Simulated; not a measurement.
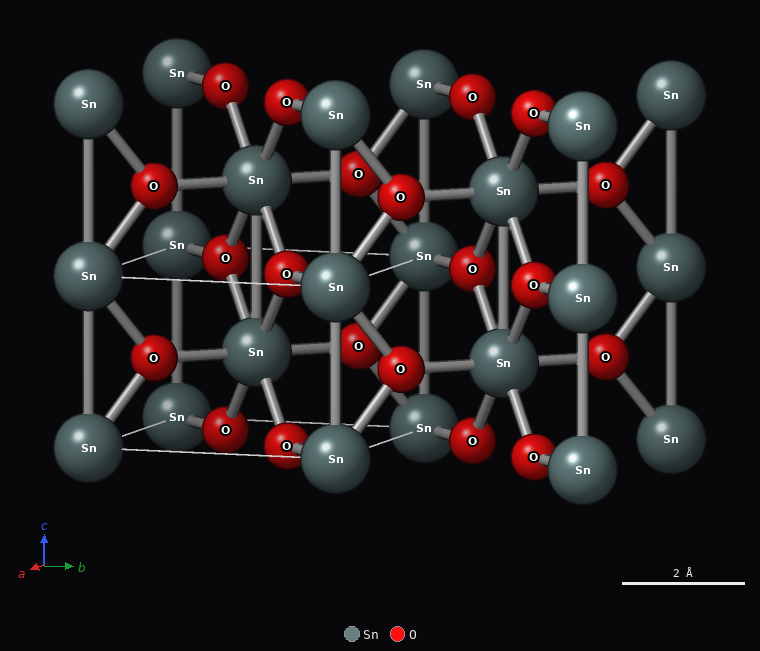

**Figure 1.** The input geometry (ball-and-stick view of the cell of the calculation, repeated 1 × 2 × 2, seen slightly off an axis). An atom can appear more than once, as a periodic image.

**Run report: SnO$_{2}$, geometry relaxation (part 1 of 2)**

- system: SnO$_{2}$ (P4₂/mnm, 6 atoms in the cell)
- method: DFT, PBE, PAW with the program's default frozen-core files, scalar-relativistic, no spin polarisation

The structure was built on a prototype by a generator; it need not be a known phase. Its volume is 0.70 times that of the source entry. It belongs to a series of runs on one base structure; here: rutile relaxed under pressure, PAW files.

**The program's output**
```
Engine: dft, aarch64-unknown-linux-gnu
Pseudopotentials: kind: paw
Pseudopotential: Sn, paw, valence charge 14, recommended cutoff 420 eV (normal), Sn.paw
Pseudopotential: O, paw, valence charge 6, recommended cutoff 420 eV (normal), O.paw
Functional definition: PBE
  parameter kappa = 0.804
  parameter beta = 0.06672455060314922
  exchange = pbe_x(kappa = kappa, mu = beta*pi^2/3)
  correlation = pbe_c(beta = beta)
Crystal: 6 atoms, lattice volume = 52.817 Å³
Basis set: ecut = 420 eV, 1017 PW (Γ), exchange–correlation on 60×60×40 points (8 copies of the dense FFT grid, shifted against one another)
Bands: 32, of which v1, the nominal top of the filled ones, is band 26 counted from 1 (25 counted from 0)
Symmetry: 16 space group operations
Space group: P42/mnm (ITA 136), of the structure as read, at distance tolerance 3.8e-5 Å
k-points: 105 of 768
Non-local potential: Sn, projectors of the file, l = 0: 2, l = 1: 2, l = 2: 2, l = 3: 2
Non-local potential: O, projectors of the file, l = 0: 2, l = 1: 2, l = 2: 1
PAW form: soft (Blöchl's): semilocal exchange-correlation on the pseudo side does not see the compensation charge
PAW one-centre angular grid: Sn, 590 points (default); XC on 64 Gauss nodes
PAW one-centre angular grid: O, 110 points (default); XC on 64 Gauss nodes
Initial density: superposition of atomic densities (neutral atoms: chi_scale 0, normalization atom), corrected by the library's trained network
Initial wavefunctions: pseudopotential atomic-orbital guess
Functional: x = pbe(κ = 0.804, μ = 0.2195149727645171), c = pbe(β = 0.06672455060314922)
SCF iter   1: F=—  HF=-14310.284734 eV  |F-HF|=—  |Δ(HF+E_count)|=         —  Δρ=4.36e-3  dr2=6.07e-3  ethr=1.77e-3  ⟨swp⟩=6.1  Hψ=15133  notcnv=0  defer=5
preconditioner: auto → Resta (q_TF=auto, 2.721 Å⁻¹)  ε∞=3.6  [insulator: Δε(μ)=5.378 eV  Ē_g=22.972 eV  σ=0.080 eV  W_gap=1.00  n_scr=18 (ndim 8)  ℏωp=36.8 eV  f_vac=0.000  D(μ)=0.00/eV (n_scr^D=0)  ε∞_Penn≈3.6]
SCF iter   2: F=—  HF=-14310.285147 eV  |F-HF|=—  |Δ(HF+E_count)|=   4.13e-4  Δρ=2.12e-3  dr2=1.18e-3  ethr=1.17e-5  ⟨swp⟩=2.1  Hψ=6940  notcnv=0  defer=8
SCF iter   3: F=—  HF=-14310.285301 eV  |F-HF|=—  |Δ(HF+E_count)|=   1.54e-4  Δρ=7.78e-4  dr2=2.26e-4  ethr=2.28e-6  ⟨swp⟩=2.4  Hψ=5176  notcnv=0  defer=8
SCF iter   4: F=—  HF=-14310.285312 eV  |F-HF|=—  |Δ(HF+E_count)|=   1.13e-5  Δρ=1.37e-4  dr2=9.29e-6  ethr=4.36e-7  ⟨swp⟩=2.8  Hψ=6259  notcnv=0  defer=8
SCF iter   5: F=—  HF=-14310.285026 eV  |F-HF|=—  |Δ(HF+E_count)|=   2.86e-4  Δρ=4.48e-5  dr2=7.25e-7  ethr=1.79e-8  ⟨swp⟩=2.2  Hψ=4824  notcnv=0  defer=8
SCF iter   6: F=-14310.285026 eV  HF=-14310.285026 eV  |F-HF|=1.88e-8  |Δ(HF+E_count)|=   5.45e-7  Δρ=6.33e-6  dr2=1.13e-8  ethr=1.92e-10  ⟨swp⟩=10.3  Hψ=17909  notcnv=0
SCF 1 converged in 6 iterations: F = -14310.285026 eV  dr2 = 1.13e-8
  greatest PAW one-centre occupation: 0.999 electrons in one spin orbital (limit 2), on the Sn atom at site 1 (counted from 0), in its partial waves of l = 2
relax step   1: F+E_penalty+E_count = -14310.28502628 eV  Δ(F+E_penalty+E_count) = +0.000e0 eV  max|allowed force component| = 1.365e0 eV/Å  Δτ_max = 0.0000 Å  P = +150.773 GPa  Ω = 52.817 Å³  (6 SCF iters, dr2 threshold 1.00e-7 eV, accepted)
Crystal: 6 atoms, lattice volume = 52.294 Å³
Basis set: ecut = 420 eV, 1005 PW (Γ), exchange–correlation on 60×60×40 points (8 copies of the dense FFT grid, shifted against one another)
Initial density: handed on by an earlier stage of this run
Initial wavefunctions: those handed on with the density
iter 1 solved again at ethr=1.45e-5 eV; its pass at ethr=3.10e-3 eV (dr2=7.56e-3 eV) is discarded
SCF iter   1: F=—  HF=-14310.188882 eV  |F-HF|=—  |Δ(HF+E_count)|=         —  Δρ=5.67e-3  dr2=8.00e-3  ethr=1.45e-5  ⟨swp⟩=2.5  Hψ=20401  notcnv=0
preconditioner: auto → Resta (q_TF=auto, 2.726 Å⁻¹)  ε∞=3.6  [insulator: Δε(μ)=5.313 eV  Ē_g=22.832 eV  σ=0.080 eV  W_gap=1.00  n_scr=18 (ndim 8)  ℏωp=37.0 eV  f_vac=0.000  D(μ)=0.00/eV (n_scr^D=0)  ε∞_Penn≈3.6]
SCF iter   2: F=—  HF=-14310.188015 eV  |F-HF|=—  |Δ(HF+E_count)|=   8.67e-4  Δρ=3.20e-3  dr2=2.65e-3  ethr=1.45e-5  ⟨swp⟩=1.0  Hψ=3360  notcnv=0
SCF iter   3: F=—  HF=-14310.187936 eV  |F-HF|=—  |Δ(HF+E_count)|=   7.97e-5  Δρ=4.11e-4  dr2=4.57e-5  ethr=5.09e-6  ⟨swp⟩=2.5  Hψ=5889  notcnv=0
SCF iter   4: F=—  HF=-14310.187709 eV  |F-HF|=—  |Δ(HF+E_count)|=   2.27e-4  Δρ=9.91e-5  dr2=3.61e-6  ethr=8.78e-8  ⟨swp⟩=2.9  Hψ=6283  notcnv=0
SCF iter   5: F=-14310.187711 eV  HF=-14310.187711 eV  |F-HF|=8.97e-8  |Δ(HF+E_count)|=   1.80e-6  Δρ=2.46e-5  dr2=2.23e-7  ethr=1.15e-9  ⟨swp⟩=7.9  Hψ=17095  notcnv=0
SCF 2 converged in 5 iterations: F = -14310.187711 eV  dr2 = 2.23e-7
  greatest PAW one-centre occupation: 1.000 electrons in one spin orbital (limit 2), on the Sn atom at site 1 (counted from 0), in its partial waves of l = 2
relax step   2: F+E_penalty+E_count = -14310.18771079 eV  Δ(F+E_penalty+E_count) = +9.732e-2 eV  max|allowed force component| = 1.006e-1 eV/Å  Δτ_max = 0.0012 Å  P = +153.007 GPa  Ω = 52.294 Å³  energy of the carried Pulay correction = +4.689e-3 eV  (5 SCF iters, dr2 threshold 6.00e-7 eV, accepted)
Crystal: 6 atoms, lattice volume = 52.387 Å³
Basis set: ecut = 420 eV, 1019 PW (Γ), exchange–correlation on 60×60×40 points (8 copies of the dense FFT grid, shifted against one another)
iter 1 solved again at ethr=1.52e-5 eV; its pass at ethr=3.10e-3 eV (dr2=7.90e-3 eV) is discarded
SCF iter   1: F=—  HF=-14310.353605 eV  |F-HF|=—  |Δ(HF+E_count)|=         —  Δρ=5.70e-3  dr2=8.14e-3  ethr=1.52e-5  ⟨swp⟩=2.5  Hψ=19716  notcnv=0
preconditioner: auto → Resta (q_TF=auto, 2.725 Å⁻¹)  ε∞=3.7  [insulator: Δε(μ)=4.945 eV  Ē_g=22.575 eV  σ=0.080 eV  W_gap=1.00  n_scr=18 (ndim 8)  ℏωp=37.0 eV  f_vac=0.000  D(μ)=0.00/eV (n_scr^D=0)  ε∞_Penn≈3.7]
SCF iter   2: F=—  HF=-14310.352044 eV  |F-HF|=—  |Δ(HF+E_count)|=   1.56e-3  Δρ=2.80e-3  dr2=2.08e-3  ethr=1.52e-5  ⟨swp⟩=2.1  Hψ=4985  notcnv=0
SCF iter   3: F=—  HF=-14310.351861 eV  |F-HF|=—  |Δ(HF+E_count)|=   1.82e-4  Δρ=6.47e-4  dr2=1.31e-4  ethr=4.01e-6  ⟨swp⟩=2.4  Hψ=5675  notcnv=0
SCF iter   4: F=—  HF=-14310.351950 eV  |F-HF|=—  |Δ(HF+E_count)|=   8.87e-5  Δρ=1.72e-4  dr2=7.33e-6  ethr=2.51e-7  ⟨swp⟩=2.2  Hψ=5199  notcnv=0
SCF iter   5: F=-14310.351953 eV  HF=-14310.351953 eV  |F-HF|=9.08e-8  |Δ(HF+E_count)|=   3.18e-6  Δρ=2.82e-5  dr2=1.91e-7  ethr=1.15e-9  ⟨swp⟩=5.3  Hψ=17471  notcnv=0
SCF 3 converged in 5 iterations: F = -14310.351953 eV  dr2 = 1.91e-7
  greatest PAW one-centre occupation: 0.999 electrons in one spin orbital (limit 2), on the Sn atom at site 0 (counted from 0), in its partial waves of l = 2
relax step   3: F+E_penalty+E_count = -14310.35195328 eV  Δ(F+E_penalty+E_count) = -1.642e-1 eV  max|allowed force component| = 3.498e-2 eV/Å  Δτ_max = 0.0186 Å  P = +148.249 GPa  Ω = 52.387 Å³  energy of the carried Pulay correction = +3.852e-3 eV  (5 SCF iters, dr2 threshold 6.00e-7 eV, accepted)
Crystal: 6 atoms, lattice volume = 51.996 Å³
iter 1 solved again at ethr=4.09e-6 eV; its pass at ethr=3.10e-3 eV (dr2=2.13e-3 eV) is discarded
SCF iter   1: F=—  HF=-14309.988944 eV  |F-HF|=—  |Δ(HF+E_count)|=         —  Δρ=2.45e-3  dr2=2.22e-3  ethr=4.09e-6  ⟨swp⟩=2.0  Hψ=18447  notcnv=0
preconditioner: auto → Resta (q_TF=auto, 2.728 Å⁻¹)  ε∞=3.7  [insulator: Δε(μ)=4.971 eV  Ē_g=22.619 eV  σ=0.080 eV  W_gap=1.00  n_scr=18 (ndim 8)  ℏωp=37.1 eV  f_vac=0.000  D(μ)=0.00/eV (n_scr^D=0)  ε∞_Penn≈3.7]
SCF iter   2: F=—  HF=-14309.988280 eV  |F-HF|=—  |Δ(HF+E_count)|=   6.64e-4  Δρ=8.92e-4  dr2=2.95e-4  ethr=4.09e-6  ⟨swp⟩=2.1  Hψ=4681  notcnv=0
SCF iter   3: F=—  HF=-14309.988368 eV  |F-HF|=—  |Δ(HF+E_count)|=   8.84e-5  Δρ=3.00e-4  dr2=3.72e-5  ethr=5.68e-7  ⟨swp⟩=2.8  Hψ=6178  notcnv=0
SCF iter   4: F=—  HF=-14309.988368 eV  |F-HF|=—  |Δ(HF+E_count)|=   5.85e-7  Δρ=6.29e-5  dr2=2.00e-6  ethr=7.16e-8  ⟨swp⟩=2.5  Hψ=5440  notcnv=0
SCF iter   5: F=-14309.988368 eV  HF=-14309.988368 eV  |F-HF|=7.15e-8  |Δ(HF+E_count)|=   4.83e-7  Δρ=1.93e-5  dr2=1.21e-7  ethr=1.15e-9  ⟨swp⟩=7.4  Hψ=15961  notcnv=0
SCF 4 converged in 5 iterations: F = -14309.988368 eV  dr2 = 1.21e-7
relax step   4: F+E_penalty+E_count = -14309.98836820 eV  Δ(F+E_penalty+E_count) = +3.636e-1 eV  max|allowed force component| = 2.906e-2 eV/Å  Δτ_max = 0.0053 Å  P = +153.335 GPa  Ω = 51.996 Å³  energy of the carried Pulay correction = +7.381e-3 eV  (5 SCF iters, dr2 threshold 6.00e-7 eV, rejected (line search))
Crystal: 6 atoms, lattice volume = 52.245 Å³
iter 1 solved again at ethr=1.57e-6 eV; its pass at ethr=3.10e-3 eV (dr2=8.15e-4 eV) is discarded
SCF iter   1: F=—  HF=-14310.221997 eV  |F-HF|=—  |Δ(HF+E_count)|=         —  Δρ=1.54e-3  dr2=8.90e-4  ethr=1.57e-6  ⟨swp⟩=2.4  Hψ=17102  notcnv=0
preconditioner: auto → Resta (q_TF=auto, 2.726 Å⁻¹)  ε∞=3.7  [insulator: Δε(μ)=4.925 eV  Ē_g=22.572 eV  σ=0.080 eV  W_gap=1.00  n_scr=18 (ndim 8)  ℏωp=37.0 eV  f_vac=0.000  D(μ)=0.00/eV (n_scr^D=0)  ε∞_Penn≈3.7]
SCF iter   2: F=—  HF=-14310.221724 eV  |F-HF|=—  |Δ(HF+E_count)|=   2.74e-4  Δρ=4.83e-4  dr2=9.00e-5  ethr=1.57e-6  ⟨swp⟩=2.0  Hψ=4647  notcnv=0
SCF iter   3: F=—  HF=-14310.221828 eV  |F-HF|=—  |Δ(HF+E_count)|=   1.04e-4  Δρ=1.81e-4  dr2=1.37e-5  ethr=1.73e-7  ⟨swp⟩=2.7  Hψ=6461  notcnv=0
SCF iter   4: F=—  HF=-14310.221825 eV  |F-HF|=—  |Δ(HF+E_count)|=   2.78e-6  Δρ=3.43e-5  dr2=6.59e-7  ethr=2.63e-8  ⟨swp⟩=2.7  Hψ=6123  notcnv=0
SCF iter   5: F=—  HF=-14310.221826 eV  |F-HF|=—  |Δ(HF+E_count)|=   6.31e-7  Δρ=1.08e-5  dr2=3.84e-8  ethr=1.27e-9  ⟨swp⟩=2.1  Hψ=5604  notcnv=0
SCF iter   6: F=—  HF=-14310.221826 eV  |F-HF|=—  |Δ(HF+E_count)|=   3.07e-8  Δρ=1.58e-6  dr2=9.53e-10  ethr=7.38e-11  ⟨swp⟩=2.4  Hψ=6084  notcnv=0
SCF iter   7: F=-14310.221826 eV  HF=-14310.221826 eV  |F-HF|=2.55e-11  |Δ(HF+E_count)|=  8.73e-10  Δρ=2.62e-7  dr2=2.60e-11  ethr=1.00e-12  ⟨swp⟩=5.9  Hψ=13821  notcnv=0
SCF 5 converged in 7 iterations: F = -14310.221826 eV  dr2 = 2.60e-11
relax step   5: F+E_penalty+E_count = -14310.22182597 eV  Δ(F+E_penalty+E_count) = +1.301e-1 eV  max|allowed force component| = 9.147e-4 eV/Å  Δτ_max = 0.0030 Å  P = +149.932 GPa  Ω = 52.245 Å³  energy of the carried Pulay correction = +5.131e-3 eV  (7 SCF iters, accepted)
Crystal: 6 atoms, lattice volume = 52.236 Å³
iter 1 solved again at ethr=2.87e-9 eV; its pass at ethr=3.10e-3 eV (dr2=1.49e-6 eV) is discarded
SCF iter   1: F=—  HF=-14310.213829 eV  |F-HF|=—  |Δ(HF+E_count)|=         —  Δρ=8.19e-5  dr2=1.72e-6  ethr=2.87e-9  ⟨swp⟩=3.5  Hψ=18387  notcnv=0
preconditioner: auto → Resta (q_TF=auto, 2.726 Å⁻¹)  ε∞=3.7  [insulator: Δε(μ)=4.932 eV  Ē_g=22.577 eV  σ=0.080 eV  W_gap=1.00  n_scr=18 (ndim 8)  ℏωp=37.0 eV  f_vac=0.000  D(μ)=0.00/eV (n_scr^D=0)  ε∞_Penn≈3.7]
SCF iter   2: F=—  HF=-14310.213956 eV  |F-HF|=—  |Δ(HF+E_count)|=   1.27e-4  Δρ=4.34e-5  dr2=5.17e-7  ethr=2.87e-9  ⟨swp⟩=2.1  Hψ=5937  notcnv=0
SCF iter   3: F=-14310.213956 eV  HF=-14310.213956 eV  |F-HF|=1.99e-9  |Δ(HF+E_count)|=   5.68e-8  Δρ=5.85e-6  dr2=1.08e-8  ethr=8.65e-11  ⟨swp⟩=4.2  Hψ=15347  notcnv=0
SCF 6 converged in 3 iterations: F = -14310.213956 eV  dr2 = 1.08e-8
relax step   6: F+E_penalty+E_count = -14310.21395592 eV  Δ(F+E_penalty+E_count) = +7.870e-3 eV  max|allowed force component| = 1.544e-4 eV/Å  Δτ_max = 0.0003 Å  P = +150.001 GPa  Ω = 52.236 Å³  energy of the carried Pulay correction = +5.208e-3 eV  (3 SCF iters, dr2 threshold 4.50e-8 eV, accepted)
Basis set: ecut = 420 eV, 1019 PW (Γ), exchange–correlation on 60×60×48 points (8 copies of the dense FFT grid, shifted against one another)
Initial wavefunctions: pseudopotential atomic-orbital guess (no wavefunctions were taken with the density)
iter 1 solved again at ethr=9.27e-8 eV; its pass at ethr=3.10e-3 eV (dr2=4.82e-5 eV) is discarded
SCF iter   1: F=—  HF=-14310.226681 eV  |F-HF|=—  |Δ(HF+E_count)|=         —  Δρ=7.81e-4  dr2=3.68e-5  ethr=9.27e-8  ⟨swp⟩=4.1  Hψ=25454  notcnv=0
preconditioner: auto → Resta (q_TF=auto, 2.726 Å⁻¹)  ε∞=3.7  [insulator: Δε(μ)=4.932 eV  Ē_g=22.576 eV  σ=0.080 eV  W_gap=1.00  n_scr=18 (ndim 8)  ℏωp=37.0 eV  f_vac=0.000  D(μ)=0.00/eV (n_scr^D=0)  ε∞_Penn≈3.7]
SCF iter   2: F=—  HF=-14310.226847 eV  |F-HF|=—  |Δ(HF+E_count)|=   1.66e-4  Δρ=4.09e-4  dr2=9.75e-6  ethr=7.09e-8  ⟨swp⟩=2.2  Hψ=5372  notcnv=0
SCF iter   3: F=—  HF=-14310.226899 eV  |F-HF|=—  |Δ(HF+E_count)|=   5.20e-5  Δρ=3.61e-5  dr2=2.70e-7  ethr=1.88e-8  ⟨swp⟩=2.0  Hψ=5997  notcnv=0
SCF iter   4: F=—  HF=-14310.226899 eV  |F-HF|=—  |Δ(HF+E_count)|=   5.36e-7  Δρ=6.09e-6  dr2=6.04e-9  ethr=5.20e-10  ⟨swp⟩=2.8  Hψ=6395  notcnv=0
SCF iter   5: F=—  HF=-14310.226899 eV  |F-HF|=—  |Δ(HF+E_count)|=   1.45e-8  Δρ=8.04e-7  dr2=2.10e-10  ethr=1.16e-11  ⟨swp⟩=2.2  Hψ=6069  notcnv=0
SCF iter   6: F=-14310.226899 eV  HF=-14310.226899 eV  |F-HF|=1.46e-11  |Δ(HF+E_count)|=  4.00e-11  Δρ=2.30e-7  dr2=1.34e-11  ethr=1.00e-12  ⟨swp⟩=6.2  Hψ=13948  notcnv=0
SCF 7 converged in 6 iterations: F = -14310.226899 eV  dr2 = 1.34e-11
relax step   7: F+E_penalty+E_count = -14310.22689857 eV  Δ(F+E_penalty+E_count) = -1.294e-2 eV  max|allowed force component| = 4.690e-3 eV/Å  Δτ_max = 0.0000 Å  P = +150.136 GPa  Ω = 52.236 Å³  stress off target by 1.35e0 GPa  SCF on the basis re-selected at this cell (its energy is not comparable with the rows above)  (6 SCF iters)
basis re-selected at this cell: Δ(F+E_penalty+E_count) = -1.294e-2 eV, ΔP = +0.135 GPa vs the last step (what re-selecting the basis moved, of the pressure what is left beyond the Pulay correction that the steps carried, after the strain that the cell walked since its last selection, with what the two solves' SCF thresholds leave and, on support functions, any second-order correction that the steps lacked; it is no measure of the basis error at this ecutwfc). The dense FFT grid was sized anew with the basis: this SCF ran on 30×30×24 points, the steps before it on 30×30×20, so part of this shift can come from that change (see relax.cell in the input reference). This SCF's stress stands 1.35e0 GPa from its target on what of the cell is left free (relax.cell.stress_tol is 7.50e-2 GPa) and its largest allowed force component is 4.69e-3 eV/Å (relax.f_tol is 5.00e-3 eV/Å): not within both, so this SCF does not close the relaxation
Crystal: 6 atoms, lattice volume = 52.210 Å³
iter 1 solved again at ethr=3.00e-7 eV; its pass at ethr=3.10e-3 eV (dr2=1.56e-4 eV) is discarded
SCF iter   1: F=—  HF=-14310.203814 eV  |F-HF|=—  |Δ(HF+E_count)|=         —  Δρ=7.83e-4  dr2=1.51e-4  ethr=3.00e-7  ⟨swp⟩=3.2  Hψ=18642  notcnv=0
preconditioner: auto → Resta (q_TF=auto, 2.726 Å⁻¹)  ε∞=3.7  [insulator: Δε(μ)=4.884 eV  Ē_g=22.548 eV  σ=0.080 eV  W_gap=1.00  n_scr=18 (ndim 8)  ℏωp=37.1 eV  f_vac=0.000  D(μ)=0.00/eV (n_scr^D=0)  ε∞_Penn≈3.7]
SCF iter   2: F=—  HF=-14310.203838 eV  |F-HF|=—  |Δ(HF+E_count)|=   2.48e-5  Δρ=4.04e-4  dr2=4.43e-5  ethr=2.91e-7  ⟨swp⟩=1.2  Hψ=3644  notcnv=0
SCF iter   3: F=—  HF=-14310.203833 eV  |F-HF|=—  |Δ(HF+E_count)|=   4.88e-6  Δρ=6.66e-5  dr2=1.17e-6  ethr=8.53e-8  ⟨swp⟩=2.0  Hψ=4931  notcnv=0
SCF iter   4: F=-14310.203834 eV  HF=-14310.203834 eV  |F-HF|=1.29e-8  |Δ(HF+E_count)|=   1.47e-7  Δρ=2.15e-5  dr2=1.29e-7  ethr=1.15e-9  ⟨swp⟩=7.1  Hψ=15845  notcnv=0
SCF 8 converged in 4 iterations: F = -14310.203834 eV  dr2 = 1.29e-7
relax step   8: F+E_penalty+E_count = -14310.20383365 eV  Δ(F+E_penalty+E_count) = +2.306e-2 eV  max|allowed force component| = 4.873e-4 eV/Å  Δτ_max = 0.0030 Å  P = +150.053 GPa  Ω = 52.210 Å³  energy of the carried Pulay correction = +4.225e-4 eV  (4 SCF iters, dr2 threshold 6.00e-7 eV, accepted)
Crystal: 6 atoms, lattice volume = 52.212 Å³
iter 1 solved again at ethr=1.22e-9 eV; its pass at ethr=3.10e-3 eV (dr2=6.33e-7 eV) is discarded
SCF iter   1: F=—  HF=-14310.205712 eV  |F-HF|=—  |Δ(HF+E_count)|=         —  Δρ=4.52e-5  dr2=6.11e-7  ethr=1.22e-9  ⟨swp⟩=3.0  Hψ=18121  notcnv=0
preconditioner: auto → Resta (q_TF=auto, 2.726 Å⁻¹)  ε∞=3.7  [insulator: Δε(μ)=4.880 eV  Ē_g=22.545 eV  σ=0.080 eV  W_gap=1.00  n_scr=18 (ndim 8)  ℏωp=37.1 eV  f_vac=0.000  D(μ)=0.00/eV (n_scr^D=0)  ε∞_Penn≈3.7]
SCF iter   2: F=—  HF=-14310.205766 eV  |F-HF|=—  |Δ(HF+E_count)|=   5.49e-5  Δρ=2.41e-5  dr2=1.88e-7  ethr=1.18e-9  ⟨swp⟩=2.0  Hψ=6052  notcnv=0
SCF iter   3: F=-14310.205767 eV  HF=-14310.205767 eV  |F-HF|=3.81e-9  |Δ(HF+E_count)|=   4.50e-8  Δρ=7.81e-6  dr2=1.90e-8  ethr=6.81e-11  ⟨swp⟩=3.8  Hψ=14889  notcnv=0
SCF 9 converged in 3 iterations: F = -14310.205767 eV  dr2 = 1.90e-8
relax step   9: F+E_penalty+E_count = -14310.20576654 eV  Δ(F+E_penalty+E_count) = -1.933e-3 eV  max|allowed force component| = 1.020e-4 eV/Å  Δτ_max = 0.0001 Å  P = +150.002 GPa  Ω = 52.212 Å³  energy of the carried Pulay correction = +4.136e-4 eV  (3 SCF iters, dr2 threshold 3.54e-8 eV, accepted)
iter 1 solved again at ethr=3.12e-8 eV; its pass at ethr=3.10e-3 eV (dr2=1.62e-5 eV) is discarded
SCF iter   1: F=—  HF=-14310.205546 eV  |F-HF|=—  |Δ(HF+E_count)|=         —  Δρ=5.38e-5  dr2=1.49e-7  ethr=3.12e-8  ⟨swp⟩=4.7  Hψ=26209  notcnv=0
preconditioner: auto → Resta (q_TF=auto, 2.726 Å⁻¹)  ε∞=3.7  [insulator: Δε(μ)=4.881 eV  Ē_g=22.546 eV  σ=0.080 eV  W_gap=1.00  n_scr=18 (ndim 8)  ℏωp=37.1 eV  f_vac=0.000  D(μ)=0.00/eV (n_scr^D=0)  ε∞_Penn≈3.7]
SCF iter   2: F=—  HF=-14310.205603 eV  |F-HF|=—  |Δ(HF+E_count)|=   5.75e-5  Δρ=2.74e-5  dr2=3.66e-8  ethr=2.86e-10  ⟨swp⟩=2.9  Hψ=6772  notcnv=0
SCF iter   3: F=—  HF=-14310.205604 eV  |F-HF|=—  |Δ(HF+E_count)|=   1.00e-6  Δρ=5.87e-6  dr2=3.55e-9  ethr=7.03e-11  ⟨swp⟩=2.4  Hψ=5957  notcnv=0
SCF iter   4: F=—  HF=-14310.205604 eV  |F-HF|=—  |Δ(HF+E_count)|=   3.15e-8  Δρ=9.96e-7  dr2=1.62e-10  ethr=6.82e-12  ⟨swp⟩=2.3  Hψ=5977  notcnv=0
SCF iter   5: F=-14310.205604 eV  HF=-14310.205604 eV  |F-HF|=4.00e-11  |Δ(HF+E_count)|=  4.22e-10  Δρ=3.48e-7  dr2=2.39e-11  ethr=1.00e-12  ⟨swp⟩=6.2  Hψ=13637  notcnv=0
SCF 10 converged in 5 iterations: F = -14310.205604 eV  dr2 = 2.39e-11
relax step  10: F+E_penalty+E_count = -14310.20560409 eV  Δ(F+E_penalty+E_count) = +1.624e-4 eV  max|allowed force component| = 1.343e-4 eV/Å  Δτ_max = 0.0000 Å  P = +149.989 GPa  Ω = 52.212 Å³  stress off target by 4.86e-2 GPa  SCF on the basis re-selected at this cell (its energy is not comparable with the rows above)  (5 SCF iters)
```

Time and hardware: the run behind this (6 atoms in its input) needed 44 s of wall time on 2 threads of Arm Neoverse V2, with a peak memory of 0.43 GiB. The command was `dft run input.yaml --threads 2 --pin off --max-ram 5120MiB --backend cpu --events-out ev --progress --plain --runs-dir out`. The host was shared with other jobs. The program was a development build.
